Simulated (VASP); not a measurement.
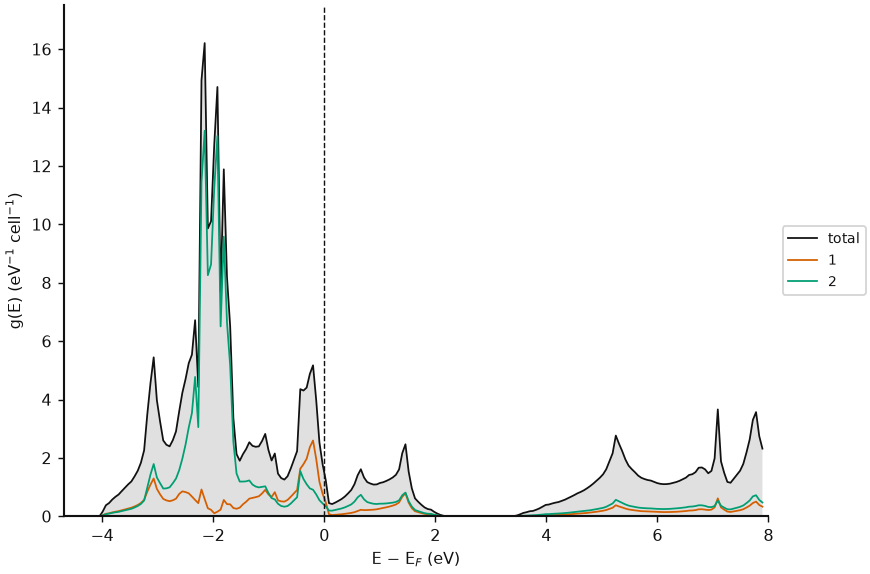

Density of states. Energies are counted from the Fermi level. The partial curves are projected inside the PAW spheres; the rest of the total lies in parts that aren't drawn and between the spheres.

Structure: CsCl-type AuI, space group Pm-3m, 2 atoms in the cell; cubic a = 4.133 Å.

Level of theory: PBE, VASP PAW PBE potentials, release 64 (I, Au), no spin polarisation, no spin-orbit coupling, 8×8×8 k mesh in the self-consistent step, 520 eV cutoff, Fermi-Dirac smearing of 0.038 eV; code VASP 6.6.1.

Assign each number in the legend. The candidates: Au, I.

1 is I; 2 is Au.

Metal or insulator, and how many states lie at the Fermi level?

It is a metal. The density of states is about 1.5 per eV and cell at the Fermi level (mean within 0.1 eV) and changes fast nearby: within 0.3 eV it runs from 0.42 to 5.2 per eV and cell.

The density of states was taken on a 12×12×12 mesh with the tetrahedron method. Spin-orbit coupling is left out, which matters for Au and I. The cell was built by a generator and needn't be a form met in nature. The cell was built from a pattern and not relaxed, so its bond lengths can be off.

The VASP run behind this (2 atoms in its input) took 39 s on one MPI rank of AMD EPYC 9R45 (Zen 5). Launch command: `mpirun -np 1 vasp_std > vasp.out`. The host was shared with other jobs.
